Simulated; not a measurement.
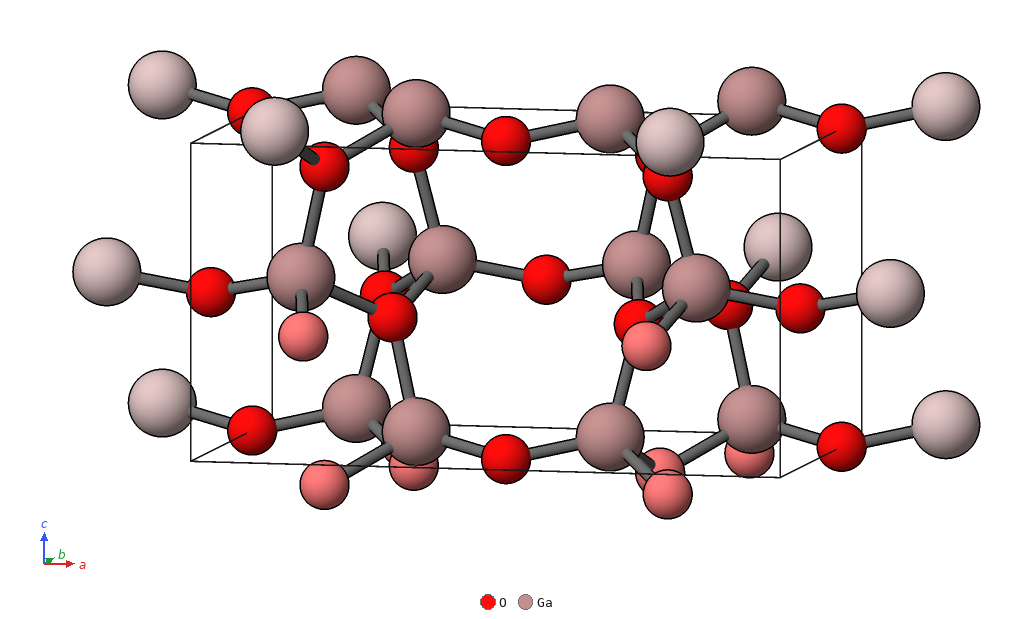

We look at a ball-and-stick model of the crystal slightly off an axis. The conventional unit cell is drawn as a box. Periodic images bonded to atoms of the box are shown as well, in fainter colours. Cell: a = 9.41 Å, b = 5.56 Å, c = 4.98 Å, α = 90.00°, β = 90.00°, γ = 90.00°.

The picture shows a generated cell, made by putting these elements into a known structure type (the compound may or may not exist in this form); the geometry isn't optimised. A calculation with the program used it as input.

### Give a description of the structure.

Its composition is Ga₂O₃. The lattice is base-centred orthorhombic and the space group Cmc2_1 (No. 36). The cell holds 20 atoms (8 Ga, 12 O), Z = 4. The neighbours of Ga are four O in a distorted tetrahedral arrangement at about 1.7 to 1.8 Å. O takes two kinds of site: 4a with two Ga in a bent arrangement at about 1.7 Å; 8b with three Ga in a trigonal planar arrangement at about 1.8 Å. The bonds build a three-dimensional framework.

Results below were computed with DFT, PAW plane waves, PBE; the settings were 420 eV cutoff, k-points about 0.25 Å⁻¹ apart, Fermi-Dirac smearing of 0.023 eV, no spin polarisation.

### Does it come out as a metal, or with a gap?

An insulator at this level, with a gap of 3.46 eV on the k-mesh.

### Give the Bader charge of each element.

Ga +1.92 e; O -1.28 e.

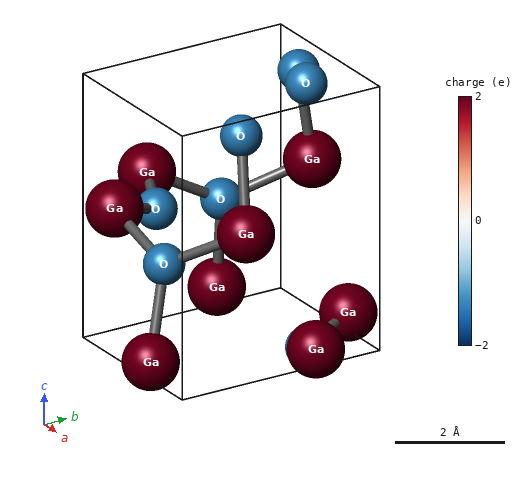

The atoms coloured by those charges. The run's cell of 10 atoms is drawn, so axes and origin can differ from the first picture.

### Does the calculation find this structure at rest?

No. The largest force is 2.87 eV/Å, on O. The pressure is 27.2 GPa, so the cell would expand. The stress isn't hydrostatic: its largest component is 40.8 GPa in size.

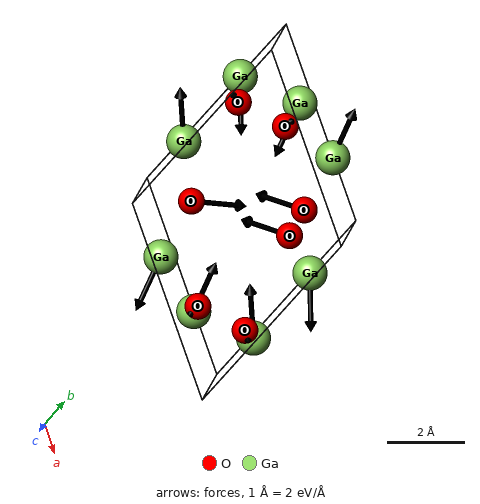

The forces as arrows. The run's cell of 10 atoms is drawn, so axes and origin can differ from the first picture.

The run behind this (10 atoms in its input) took 3.2 min (wall time) on one thread (processor not recorded). The program was a development build.
